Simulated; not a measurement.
A series of calculations on HOs12

## 1. Relaxation

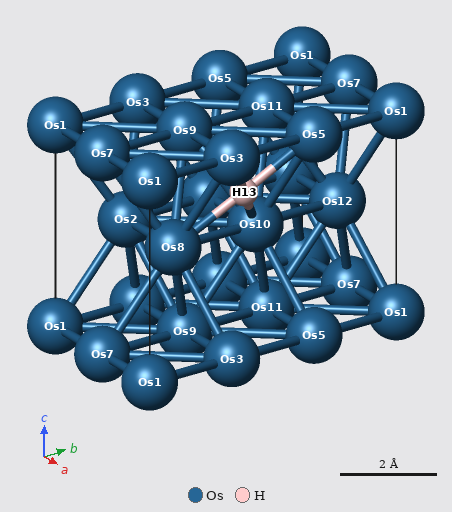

Starting structure of a defect cell of composition HOs12. Style: ball-and-stick. Shown: the cell of the calculation, slightly off an axis.

It is an interstitial H in hcp Os. The run prepares the start of a later molecular dynamics calculation, from a guessed geometry.

These are results of DFT PBE, scalar-relativistic, plane waves, PAW, not measurements.

The input:
```yaml
accuracy: low
crystal:
  lattice:
    - [5.48, 0.0, 0.0]
    - [-4.11, 7.118729, 0.0]
    - [0.0, 0.0, 4.32646]
  atoms:
    - { symbol: Os, position: [0.0, 0.0, 0.0] }
    - { symbol: Os, position: [0.1666667, 0.2222222, 0.5] }
    - { symbol: Os, position: [0.0, 0.3333333, 0.0] }
    - { symbol: Os, position: [0.1666667, 0.5555556, 0.5] }
    - { symbol: Os, position: [0.0, 0.6666667, 0.0] }
    - { symbol: Os, position: [0.1666667, 0.8888889, 0.5] }
    - { symbol: Os, position: [0.5, 0.0, 0.0] }
    - { symbol: Os, position: [0.6666667, 0.2222222, 0.5] }
    - { symbol: Os, position: [0.5, 0.3333333, 0.0] }
    - { symbol: Os, position: [0.6666667, 0.5555556, 0.5] }
    - { symbol: Os, position: [0.5, 0.6666667, 0.0] }
    - { symbol: Os, position: [0.6666667, 0.8888889, 0.5] }
    - { symbol: H, position: [0.8360431, 0.4441932, 0.7452405] }
basis:
  ecutwfc: 420.0
kpoints:
  mp_grid: { grid: [4, 3, 4] }
hamiltonian:
  xc: pbe
scf:
  occupations: { method: fermi_dirac, width: 0.15 }
  lower_state_search: "off"
relax:
  f_tol: 0.08
  max_steps: 25
  adjacent_minimum: "off"
```

Command:
```bash
dft run input.yaml --threads 4 --pin off --max-ram 10240MiB --backend cpu --events-out ev --progress --plain --runs-dir out
```

> Where does the relaxation end?

Over 2 accepted moves (3 points after the start) the energy falls by 0.138 eV per cell of the calculation. Largest force component: 1.1 eV/Å at the start, 0.048 eV/Å at the end. 1 step only repeated the SCF at the same geometry. The atom that moves furthest is Os8 (0.040 Å along [−2 −3 −2]). Largest moves by element: Os 0.040 Å, H 0.010 Å. The cell stays as it was. Some distances before and after: Os3–Os5 2.740 → 2.798 Å, Os3–Os9 2.740 → 2.683 Å, Os3–Os8 2.680 → 2.727 Å, Os4–H13 1.894 → 1.939 Å. Cost: 17 s on 4 threads of Intel(R) Xeon(R) Platinum 8488C (Sapphire Rapids), on a shared host, peak memory 0.97 GiB.

Final geometry:

```
CELL_PARAMETERS angstrom
5.48000 0.00000 0.00000
-4.11000 7.11873 0.00000
0.00000 0.00000 4.32646
ATOMIC_POSITIONS crystal
Os 0.00074 0.00052 0.99929
Os 0.16517 0.22061 0.50018
Os 0.00397 0.33119 0.00325
Os 0.17378 0.55803 0.49668
Os 0.00392 0.67162 0.00367
Os 0.16676 0.88932 0.50023
Os 0.50004 0.99955 0.99947
Os 0.66265 0.21706 0.49614
Os 0.49346 0.33099 0.00309
Os 0.66274 0.55767 0.49663
Os 0.50183 0.66828 0.99949
Os 0.66617 0.88836 0.50045
H 0.83481 0.44433 0.74669
```

Limits of the set-up: the program's low-accuracy preset was used; the periodic images lie only 4.3 Å apart, so the values are limited by the cell's size.

## 2. Dynamics

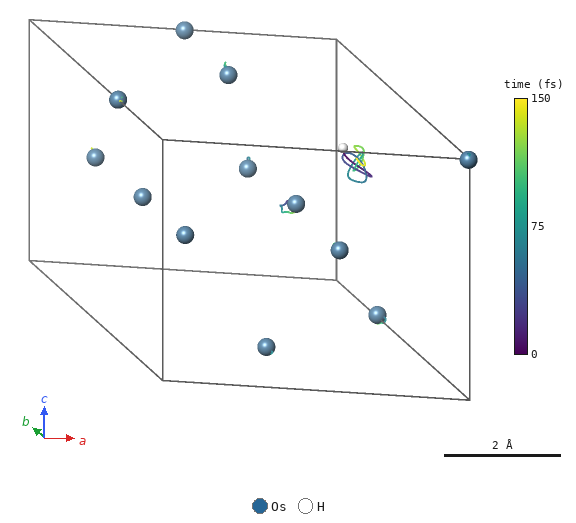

First-principles dynamics of Os with an interstitial H (13 atoms in the cell), 150 fs long. It starts from the last geometry of an earlier run, with fresh velocities. Lines trace each atom's path, coloured by time; spheres stand at the starting positions. Seen slightly off an axis in the simulation cell.

All numbers below come from DFT PBE, scalar-relativistic, plane waves, PAW. Set-up: plane-wave cutoff 420 eV; k-point mesh 4 × 3 × 4; Fermi-Dirac smearing 0.15 eV; low-accuracy preset; constant energy (NVE); velocities drawn for 840 K; time step 0.5 fs.

Question: How do the atoms move?

Answer: In the second half of the run the atoms are, in the root-mean-square, this far from where they began (common drift taken out): H 0.45 Å, Os 0.14 Å. The run lasts only 150 fs, too short to tell vibration from diffusion.

Limits of the set-up: the program's low-accuracy preset was used; the periodic images lie only 4.3 Å apart, so the values are limited by the cell's size.

The run took 14 min on 4 threads of Intel(R) Xeon(R) Platinum 8488C (Sapphire Rapids), with other jobs on the host, peak memory 1.3 GiB.

## 3. Energy conservation

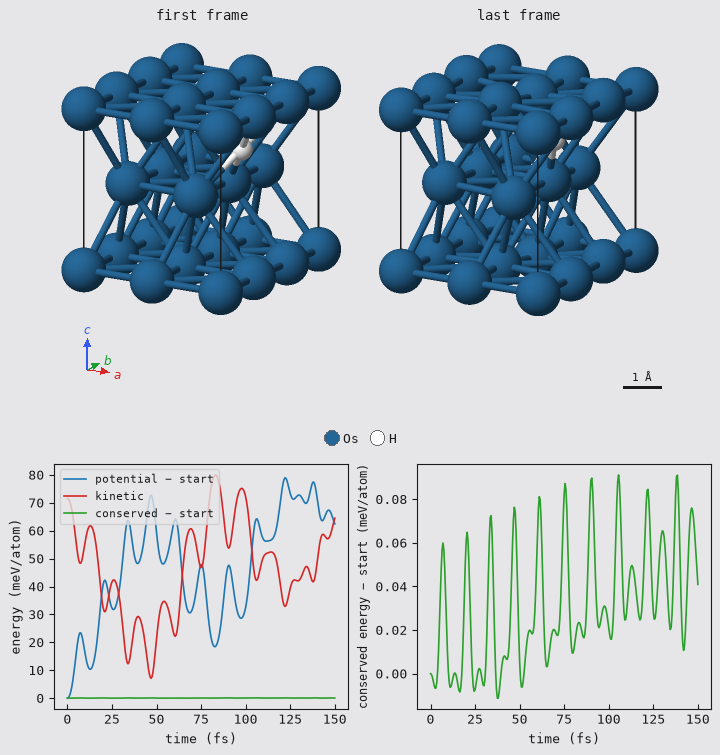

First-principles dynamics of Os with an interstitial H (13 atoms in the cell), 150 fs long. The picture is a ball-and-stick view of the simulation cell, seen slightly off an axis. Bonds to atoms that aren't drawn are left out.

The calculation used an electronic-structure code, DFT PBE, scalar-relativistic, plane waves, PAW. Set-up: plane-wave cutoff 420 eV; k-point mesh 4 × 3 × 4; Fermi-Dirac smearing 0.15 eV; low-accuracy preset; Nosé-Hoover thermostat (NVT); set temperature 600 K; time step 0.5 fs; thermostat time 50.0 fs.

### How well is the energy conserved, and can the run be trusted?

The conserved quantity stays between −0.011 and 0.091 meV per atom of its start. A straight-line fit has a slope that amounts to +0.046 meV per atom over 150 fs (under 0.1 % of the mean kinetic energy), its mean offset in the second half is under 0.1 %, and the ripple about the line is 0.1 % of the kinetic energy's fluctuation. With a drift under 2 % and a ripple under 7 %, the integration is accurate. The mean temperature in the second half is 459 K (standard deviation 104 K). The potential energy still changes at the end, so equilibrium isn't shown. The potential energy in the second half lies on average 54.5 meV per atom above the first frame.

Limits of the set-up: the program's low-accuracy preset was used; the periodic images lie only 4.3 Å apart, so the values are limited by the cell's size.

Cost: 14 min on 4 threads of Intel(R) Xeon(R) Platinum 8488C (Sapphire Rapids), with other jobs on the host, peak memory 1.3 GiB.
